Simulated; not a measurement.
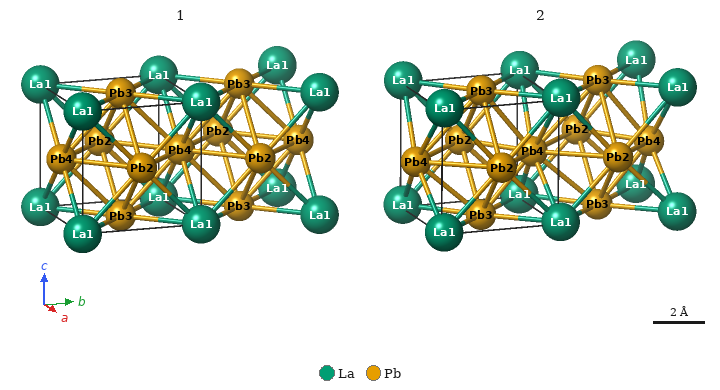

Two geometries of a crystal of LaPb$_{3}$ (built on the AuCu3 type): one is the relaxed structure, the other was perturbed away from it. Style: ball-and-stick. Shown: the cell of the calculation, repeated 1 × 2 × 1 with one cell outlined, slightly off an axis.

All numbers below come from an electronic-structure code, DFT r2SCAN, scalar-relativistic, plane waves, PAW. Set-up: plane-wave cutoff 500 eV; k-point mesh 8 × 8 × 8; occupations gaussian; smearing width 0.05 eV; no spin polarisation.

Which one is perturbed?

Structure 2 is the perturbed one. The cell is strained by +1.6 % along [1 −1 −3], −0.5 % roughly along [3 −1 1], −1.8 % roughly along [1 3 0] (volume −0.6 %) and atoms are displaced by up to 0.24 Å (root mean square over those that move 0.15 Å) relative to the cell: La1 0.13 Å roughly along [0 3 2], Pb4 0.24 Å along [−1 −3 −2]. No relaxation follows. It costs 36.7 meV per atom. Pressure: 0.0 GPa before, 1.1 GPa after. The principal stresses (compression positive) are 1.7 GPa along [3 3 1], 1.3 GPa along [2 −3 2], 0.3 GPa along [2 −1 −3]. The largest force is 0.78 eV/Å, on Pb4, along [1 2 3]. The forces mostly point back along the displacements (cosine −0.84). It is metallic before and after. Some distances before and after: Pb–Pb 3.499 → 3.225 to 3.810 Å, La–Pb 3.499 → 3.344 to 3.673 Å. The space group (tolerance 0.01 Å) goes from Pm-3m (No. 221) to P1 (No. 1).

Of two timed runs behind this (r2SCAN single point; inputs of 4 atoms), the shorter took 9.7 s of wall time and the longer 93 s, on 4 threads of Intel Xeon Platinum 8259CL (Skylake/Cascade Lake). Launch command: `dft run input.yaml --threads 4 --pin off --max-ram 7168MiB --backend cpu --events-out ev --progress --plain --runs-dir out`. The hosts were shared, and the program was a development build.
